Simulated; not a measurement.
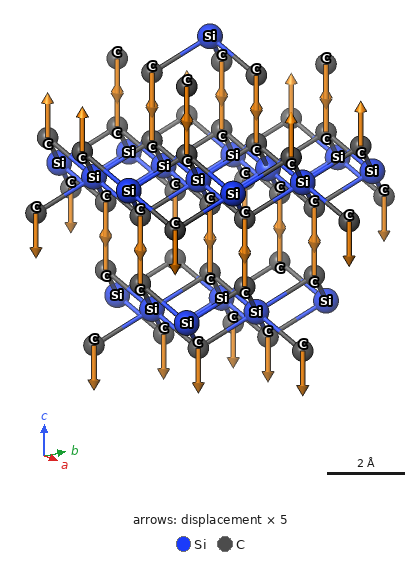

A relaxation of a crystal of SiC$_{2}$ (a generated structure, set up in R-3m) (coarse preliminary run). The starting structure is drawn; orange arrows show the displacements (the part carried along by the change of the cell is left out), 5 times their true length.

The picture is a ball-and-stick view of the atoms within 5.0 Å of the atom that moves most (axes of the conventional cell (3 times the calculation's cell)), seen slightly off an axis. Lengths and directions refer to the drawn axes.

Computed with DFT PBE, scalar-relativistic, plane waves, PAW.

Input
```yaml
crystal:
  lattice:
    - [1.3878108, 0.80125294, 3.55913144]
    - [-1.3878108, 0.80125294, 3.55913144]
    - [0.0, -1.60250588, 3.55913144]
  atoms:
    - { symbol: Si, position: [0.0, 0.0, 0.0] }
    - { symbol: C, position: [0.41606411, 0.41606411, 0.41606411] }
    - { symbol: C, position: [0.58393589, 0.58393589, 0.58393589] }
basis:
  ecutwfc: 420
kpoints:
  mp_grid: { grid: [6, 6, 6] }
hamiltonian:
  xc: pbe
scf:
  occupations: { method: gaussian, width: 0.1 }
  lower_state_search: "off"
output:
  forces: true
  stress: true
  eigenvalues: true
relax:
  adjacent_minimum: "off"
  f_tol: 0.04
  max_steps: 70
  cell: { stress_tol: 0.4 }
```

Command:
```bash
dft run input.yaml --threads 1 --pin off --max-ram 2560MiB --backend cpu --events-out ev --progress --plain --runs-dir out
```

Describe the change and its energy.

Over 7 accepted moves (9 points after the start) the energy falls by 3.277 eV per cell of the calculation. Largest force component: 9.1 eV/Å at the start, 0.0016 eV/Å at the end. The pressure goes from 54.34 to 0.07 GPa. The SCF was repeated twice at an unchanged geometry on a basis and grid sized afresh for the cell, which shifted the energy by 13.5 meV per cell of the calculation at most. The largest moves relative to the cell, 0.24 Å, are those of C2 and C3. C3 goes along −c. Si stays in place. The drawn cell changes as follows: a = b 2.776 → 2.912 Å (+4.9 %), c 10.677 → 10.921 Å (+2.3 %); the volume changes by +12.6 %. Some distances before and after: C2–C3 1.792 → 1.350 Å, Si1–C2 1.830 → 2.034 Å. New near contacts form: C2–C3 (1.79 → 1.35 Å). Bond angles that change, for instance: Si1–C3–Si1 98.7° → 91.4°, C2–Si1–C3 81.3° → 88.6°, C2–Si1–C2 98.7° → 91.4°. The space group stays R-3m (No. 166).

Timing: the PBE cell relaxation behind this (3 atoms in its input) needed 10 s on one thread of Intel Xeon at 2.7 GHz, with a peak memory of 0.32 GiB. The host was shared, so the time is rough. The program was a development build.
